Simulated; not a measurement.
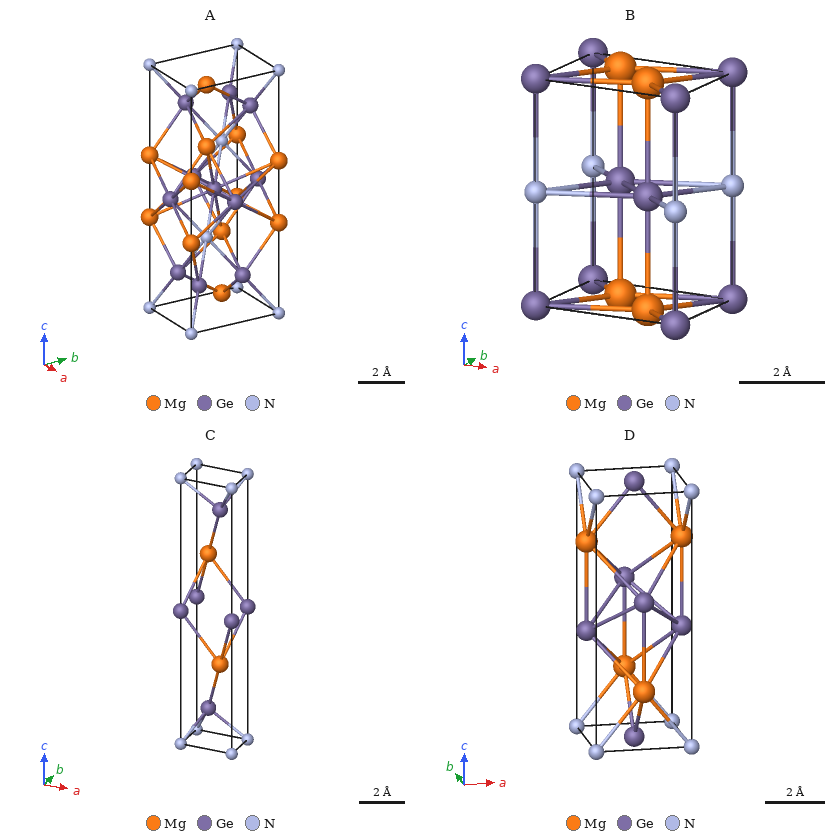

Four structures of Mg₂Ge₃N, each relaxed to rest (conventional cells in solid outline, small ones repeated, each panel with its own scale). Method: DFT PBE, scalar-relativistic, plane waves, PAW, without spin polarisation.

> Name the structure in each panel.

A: 18 atoms a cell on a rhombohedral (trigonal R) lattice, R-3m; B: 6 atoms a cell on a primitive hexagonal lattice, P6/mmm; C: 6 atoms a cell on a primitive hexagonal lattice, P-3m1; D: 6 atoms a cell on a primitive tetragonal lattice, P-4m2.

> Which of these is lowest in energy, and how far above it do the others lie?

C, then D (+27 meV/atom), A (+168 meV/atom) and B (+490 meV/atom), energies at zero smearing.

> Collect the results in a table.

| panel | structure | E − E(lowest) (meV/atom) | volume (Å³/atom) | gap (eV) |
| --- | --- | --- | --- | --- |
| C | P-3m1 | 0 | 17.1 | metal |
| D | P-4m2 | 27 | 16.8 | metal |
| A | R-3m | 168 | 17.2 | metal |
| B | P6/mmm | 490 | 17.8 | metal |

Some of these may be structure types tried for this composition rather than known phases, and the most stable form need not be among them. Gaps are taken on the k-mesh, the band path or extra points of each run.

Wall-clock times with 6 atoms in the input: PBE single point, 4.2 min; PBE cell relaxation (3 runs), 3.3 to 13 min each. They ran on one thread of Intel Xeon at 2.5 GHz (Skylake/Cascade Lake). Each time covers all that its run computed. The hosts were shared, and the program was a development build.
